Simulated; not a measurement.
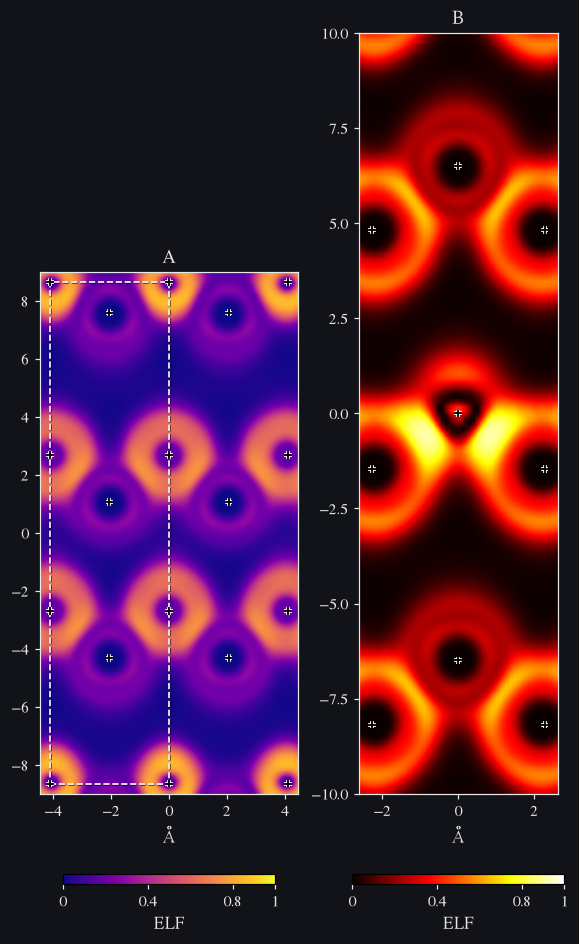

The electron localisation function of 2 systems, each on a plane through atoms (crosses mark nuclei in the plane).

Theory: DFT, PBE, plane waves, PAW.

System 1: In3As2N, the (010) plane of the conventional cell. Space group I-4m2; started from the ordered alloy on zincblende lattice prototype, which need not be the ambient phase.

```cif
data_structure
_symmetry_space_group_name_H-M 'P 1'
_symmetry_Int_Tables_number 1
_cell_length_a 4.1100
_cell_length_b 4.1100
_cell_length_c 17.2910
_cell_angle_alpha 90.000
_cell_angle_beta 90.000
_cell_angle_gamma 90.000
_cell_volume 292.09
loop_
_atom_site_label
_atom_site_type_symbol
_atom_site_fract_x
_atom_site_fract_y
_atom_site_fract_z
_atom_site_occupancy
N1 N 0.00000 0.00000 0.00000 1
N2 N 0.50000 0.50000 0.50000 1
In1 In 0.00000 0.50000 0.06097 1
In2 In 0.50000 0.00000 0.56097 1
As1 As 0.50000 0.50000 0.15572 1
As2 As 0.00000 0.00000 0.65572 1
In3 In 0.50000 0.00000 0.25000 1
In4 In 0.00000 0.50000 0.75000 1
As3 As 0.00000 0.00000 0.34428 1
As4 As 0.50000 0.50000 0.84428 1
In5 In 0.00000 0.50000 0.43903 1
In6 In 0.50000 0.00000 0.93903 1
```

System 2: AlIn2Sb3, the (100) plane of the conventional cell. Space group I-4m2; started from the ordered alloy on zincblende lattice prototype, which need not be the ambient phase.

**Match each panel to its system.**

Panel A is system 1, In3As2N: the plane holds N, In and As. In–N (2.31 Å): the ELF peaks at about 0.85 in the valence shell of N, 0.7 Å from its nucleus, and is about 0.25 at the midpoint: no localised pair shows between them. Panel B is system 2, AlIn2Sb3: the plane holds Al, Sb and In. Al–Sb (2.70 Å): the ELF peaks at about 0.90 between the atoms: a covalent bond.

Wall times with 6 atoms in the input: PBE band structure, 29 s on 4 threads of Arm Neoverse V1; PBE relaxation, 1.7 min on 4 threads of Arm Neoverse V2. Launch command: `dft run input.yaml --threads 4 --pin off --max-ram 6451MiB --backend cpu --events-out ev --progress --plain --runs-dir out`. Each time covers all that its run computed. The hosts were shared with other jobs. The program was a development build.
